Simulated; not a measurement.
**Two runs on AlGaN$_{2}$**

System: AlGaN$_{2}$ (R-3m, 4 atoms in the cell).
Method of run A: DFT, PBE, plane waves, PAW, no spin polarisation.

The structure was built on a prototype by a generator; it need not be a known phase. The geometry comes from this level: r2SCAN. Text and figures count atoms from 1; the logs count them from 0 in places.

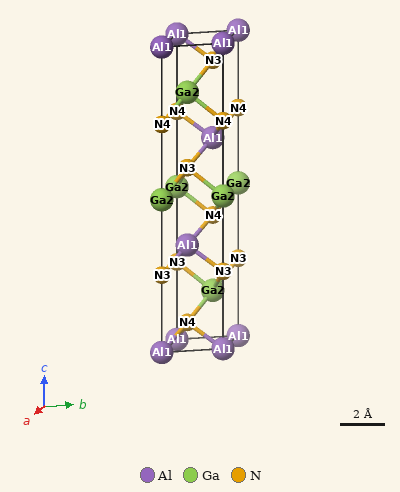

The input geometry (ball-and-stick view of the cell 3 times as large as that of the calculation, set on its symmetry axes, seen slightly off an axis; atoms are numbered from 1 in the order of the input).

## Input file, run A
```yaml
crystal:
  lattice:
    - [1.4602772594, 0.8430914688, 4.770694418]
    - [-1.4602772594, 0.8430914688, 4.770694418]
    - [0.0, -1.6861829376, 4.770694418]
  atoms:
    - { symbol: Al, position: [1.0, 0.0, 0.0] }
    - { symbol: Ga, position: [0.5, 0.5, 0.5] }
    - { symbol: "N", position: [0.2534012781, 0.2534012781, 0.2534012781] }
    - { symbol: "N", position: [0.7465987219, 0.7465987219, 0.7465987219] }
kpoints:
  mp_grid: { grid: [10, 10, 10] }
  band_path:
    path:
      - [0.0, 0.0, 0.0]
      - [0.5, 0.5, 0.5]
      - [0.8125126522, 0.1874873478, 0.5]
      - [0.5, -0.1874873478, 0.1874873478]
      - [0.5, 0.0, 0.0]
      - [0.3437436739, -0.3437436739, 0.0]
      - [0.6562563261, 0.0, 0.3437436739]
      - [0.5, 0.0, 0.5]
      - [0.294271, 0.382812, 0.382812]
      - [0.0, 0.5, 0.5]
    npoints: 1
hamiltonian:
  xc: pbe
scf:
  occupations: { method: fixed }
  n_extra_bands: 5
output:
  forces: true
  stress: true
  eigenvalues: true
```

Launched with:
```bash
dft run input.yaml --threads 2 --pin off --max-ram 2764MiB --backend cpu --events-out ev --progress --plain --runs-dir out
```

Hardware: 2 threads of Arm Neoverse V1, 24 GiB of memory available, shared host.

## Output, shortened to warnings, some set-up lines, iterations and results (run A)
```
Basis set: ecut = 420 eV, 675 PW (Γ), FFT grids on a1−a3, a2−a3, a3, exchange–correlation on 40×40×72 points (8 copies of the dense FFT grid, shifted against one another)
Symmetry: 12 space group operations
k-points: 116 of 1000
Initial density: superposition of atomic densities (neutral atoms: chi_scale 0, normalization atom), corrected by the library's trained network
[...]
SCF iter   1: F=—  HF=-5090.746011 eV  |F-HF|=—  |Δ(HF+E_count)|=         —  Δρ=1.73e-3  dr2=7.18e-4  ethr=1.77e-3  ⟨swp⟩=4.6  Hψ=8704  notcnv=0  defer=259
SCF iter   2: F=—  HF=-5090.745983 eV  |F-HF|=—  |Δ(HF+E_count)|=   2.77e-5  Δρ=8.92e-4  dr2=1.79e-4  ethr=2.76e-6  ⟨swp⟩=2.1  Hψ=4695  notcnv=0  defer=348
SCF iter   3: F=—  HF=-5090.746025 eV  |F-HF|=—  |Δ(HF+E_count)|=   4.19e-5  Δρ=4.73e-4  dr2=4.58e-5  ethr=6.87e-7  ⟨swp⟩=2.3  Hψ=3325  notcnv=0  defer=348
SCF iter   4: F=—  HF=-5090.745968 eV  |F-HF|=—  |Δ(HF+E_count)|=   5.72e-5  Δρ=3.22e-5  dr2=1.34e-7  ethr=1.76e-7  ⟨swp⟩=2.7  Hψ=3410  notcnv=0  defer=126
SCF iter   5: F=-5090.745968 eV  HF=-5090.745968 eV  |F-HF|=3.30e-9  |Δ(HF+E_count)|=  3.34e-10  Δρ=1.34e-5  dr2=3.95e-8  ethr=5.16e-10  ⟨swp⟩=2.0  Hψ=3450  notcnv=0  …
SCF iter   6: F=-5090.745968 eV  HF=-5090.745968 eV  |F-HF|=2.57e-9  |Δ(HF+E_count)|=   3.05e-9  Δρ=4.85e-6  dr2=4.85e-9  ethr=1.52e-10  ⟨swp⟩=6.5  Hψ=12310  notcnv=0
SCF 1 converged in 6 iterations: F = -5090.745968 eV  dr2 = 4.85e-9
NSCF: frozen V_eff on 10 k-points
SCF converged after 6 iterations
Free energy (F): -5090.745968 eV
Harris-Foulkes:  -5090.745968 eV  (|F-HF|=2.57e-9)
Internal energy: -5090.745968 eV  (E = F + TS)
E sigma→0 (E₀):  -5090.745968 eV
Fermi energy:    12.293440 eV
--- Per-component energies (eV) ---
  E_band       = 81.394408
  E_kinetic    = 411.497021
  E_local      = -2216.304807  (includes V_loc(G=0)·N_el)
  E_nonlocal   = 531.996770
  E_hartree    = 1032.920700
  E_xc         = -231.815173
  E_vxc        = -244.122155  (∫ρ·V_xc dr)
  E_paw        = -2719.279319  (= ΣΔE_a)
  E_vpaw       = -467.512166  (= ΣTr[D̂ρ^β])
  E_aug_tail   = -0.000013  (compensation charges beyond the density's cutoff)
  E_ewald      = -1899.761148
  E_smearing   = -0.000000  (= −TS)
  E_closure    = 0.000000  (closes the sum)
  Σ components = -5090.745968   (vs F -5090.745968, Δ=0.00e0)
--- Forces (eV/Å), atoms counted from 1 ---
  atom   1  Al     0.00000000     0.00000000     0.00000000
  atom   2  Ga    -0.00000000    -0.00000000     0.00000000
  atom   3  N     -0.00000000     0.00000000     0.12963548
  atom   4  N      0.00000000    -0.00000000    -0.12963548
  max |Σ_I F_I| component: 6.94e-18 eV/Å
--- Stress (GPa, compression-positive) ---
        7.349032       0.000000       0.000000
        0.000000       7.349032       0.000000
        0.000000       0.000000       7.407763
  P = ⅓ Tr σ = 7.3686 GPa (73.686 kbar)
```

The input of run B differs as follows (lines with − go, lines with + come):
```diff
-  xc: pbe
+  xc: r2scan
```

Predict how the results change.

The total energies belong to different methods, so their difference says nothing on which is more stable or more accurate. The gap on the mesh goes from 2.42 to 3.07 eV. The pressure goes from 7.37 to 0.00 GPa. The largest force goes from 0.130 to 0.003 eV/Å. The functional changes from PBE to r2SCAN. The SCF takes 7 iterations against 6. The default cutoff goes from 420 to 500 eV with the change. The plane waves at Γ go from 675 to 893. On the same kind of shared host run B took about 2.2 times as long.

## Output, shortened to warnings, some set-up lines, iterations and results (run B)
```
Basis set: ecut = 500 eV, 893 PW (Γ), FFT grids on a1−a3, a2−a3, a3, exchange–correlation on 96×96×160 points (64 copies of the dense FFT grid, shifted against one another)
Symmetry: 12 space group operations
k-points: 116 of 1000
Initial density: superposition of atomic densities (neutral atoms: chi_scale 0, normalization atom), corrected by the library's trained network
[...]
SCF iter   1: F=—  HF=-5103.289992 eV  |F-HF|=—  |Δ(HF+E_count)|=         —  Δρ=1.29e-2  dr2=2.95e-2  dr2_τ=2.55e-1  ethr=1.77e-3  ⟨swp⟩=5.1  Hψ=9119  notcnv=0  defer=324
SCF iter   2: F=—  HF=-5103.479449 eV  |F-HF|=—  |Δ(HF+E_count)|=   1.89e-1  Δρ=6.27e-3  dr2=9.20e-3  dr2_τ=1.76e-4  ethr=1.14e-4  ⟨swp⟩=3.0  Hψ=4891  notcnv=0  defer=348
SCF iter   3: F=—  HF=-5103.479791 eV  |F-HF|=—  |Δ(HF+E_count)|=   3.42e-4  Δρ=3.67e-3  dr2=2.31e-3  dr2_τ=2.08e-4  ethr=3.54e-5  ⟨swp⟩=2.1  Hψ=3434  notcnv=0  defer=348
SCF iter   4: F=—  HF=-5103.479476 eV  |F-HF|=—  |Δ(HF+E_count)|=   3.15e-4  Δρ=7.16e-4  dr2=1.67e-4  dr2_τ=4.29e-5  ethr=8.90e-6  ⟨swp⟩=3.1  Hψ=3691  notcnv=0  defer=348
SCF iter   5: F=—  HF=-5103.479457 eV  |F-HF|=—  |Δ(HF+E_count)|=   1.92e-5  Δρ=9.61e-5  dr2=5.54e-6  dr2_τ=2.22e-7  ethr=6.44e-7  ⟨swp⟩=2.0  Hψ=2670  notcnv=0  defer=322
SCF iter   6: F=—  HF=-5103.479455 eV  |F-HF|=—  |Δ(HF+E_count)|=   1.89e-6  Δρ=4.26e-5  dr2=3.25e-7  dr2_τ=2.62e-8  ethr=2.13e-8  ⟨swp⟩=2.4  Hψ=3040  notcnv=0  defer=124
SCF iter   7: F=-5103.479455 eV  HF=-5103.479455 eV  |F-HF|=3.98e-8  |Δ(HF+E_count)|=   8.14e-8  Δρ=1.66e-5  dr2=8.26e-8  dr2_τ=5.83e-9  ethr=3.85e-10  ⟨swp⟩=8.8  Hψ=12855  …
SCF 1 converged in 7 iterations: F = -5103.479455 eV  dr2 = 8.26e-8
NSCF: frozen V_eff on 10 k-points
SCF converged after 7 iterations
Free energy (F): -5103.479455 eV
Harris-Foulkes:  -5103.479455 eV  (|F-HF|=3.98e-8)
Internal energy: -5103.479455 eV  (E = F + TS)
E sigma→0 (E₀):  -5103.479455 eV
Fermi energy:    12.070751 eV
--- Per-component energies (eV) ---
  E_band       = 67.078971
  E_kinetic    = 412.508161
  E_local      = -2220.996354  (includes V_loc(G=0)·N_el)
  E_nonlocal   = 533.128036
  E_hartree    = 1038.092141
  E_xc         = -221.718998
  E_vxc        = -264.183916  (∫ρ·V_xc dr)
  E_paw        = -2743.958999  (= ΣΔE_a)
  E_vpaw       = -483.574348  (= ΣTr[D̂ρ^β])
  E_aug_tail   = 0.000012  (compensation charges beyond the density's cutoff)
  E_vtau       = 14.019031  (kinetic-family band-sum trace: ∫τ·v_τ [+ j·A + Jᵃ·Aᵃ] dr)
  E_ewald      = -1899.761148
  E_core_change = -0.772307  (= ΣΔE_core)
  E_smearing   = -0.000000  (= −TS)
  E_closure    = 0.000000  (closes the sum)
  Σ components = -5103.479455   (vs F -5103.479455, Δ=0.00e0)
--- Forces (eV/Å), atoms counted from 1 ---
  atom   1  Al     0.00000000     0.00000000    -0.00000000
  atom   2  Ga    -0.00000000     0.00000000     0.00000000
  atom   3  N     -0.00000000     0.00000000    -0.00265493
  atom   4  N      0.00000000    -0.00000000     0.00265493
  max |Σ_I F_I| component: 9.25e-18 eV/Å
--- Stress (GPa, compression-positive) ---
       -0.024151       0.000000       0.000000
        0.000000      -0.024151      -0.000000
        0.000000      -0.000000       0.036962
  P = ⅓ Tr σ = -0.0038 GPa (-0.038 kbar)
```

## The two runs side by side

```csv
quantity,run A,run B
outcome,converged,converged
free energy per atom (eV),−1272.6865,−1275.8699
gap on the mesh (eV),2.42,3.07
pressure (GPa),7.37,0.00
largest force (eV/Å),0.130,0.003
SCF iterations,6,7
irreducible k-points,116,116
plane waves at Γ,675,893
wall time (shared host),2.7 s,6.1 s
```

For run A: The cell is under a pressure of 7.4 GPa at this level, so it is not at its volume of zero pressure.
